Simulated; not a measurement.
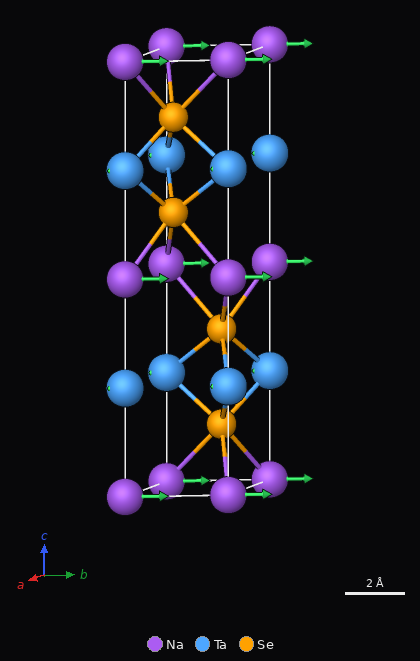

One vibrational mode of solid NaTaSe₂ (a generated structure) at the zone centre. The green arrows give the relative displacements of the atoms. A ball-and-stick model of the cell of the calculation, seen from a free direction.

Computed with DFT PBE, scalar-relativistic, plane waves, PAW. (plane-wave cutoff 420 eV; k-point mesh 12 × 12 × 4; occupations fixed; no spin polarisation)

Frequencies are those without the non-analytic (LO–TO) term.

### Describe the mode and give its frequency.

This is the E₁u mode (doubly degenerate; one member of the set is drawn) at 125 cm⁻¹, optical level 4 of 13, counted from below (close levels taken together), infrared-active by symmetry. The Se atoms hardly move; the Na sublattice moves against the Ta sublattice, along b; the kinetic energy is shared as Na 92 %, Ta 8 %. Its infrared intensity is 3.5 (D/Å)²/amu for the set.

Timing: the PBE phonon run behind this took 18 min of wall time on 4 threads of Intel Xeon Platinum 8259CL (Skylake/Cascade Lake), with a peak memory of 5.7 GiB. The host was shared, so the time is rough. The program was a development build.
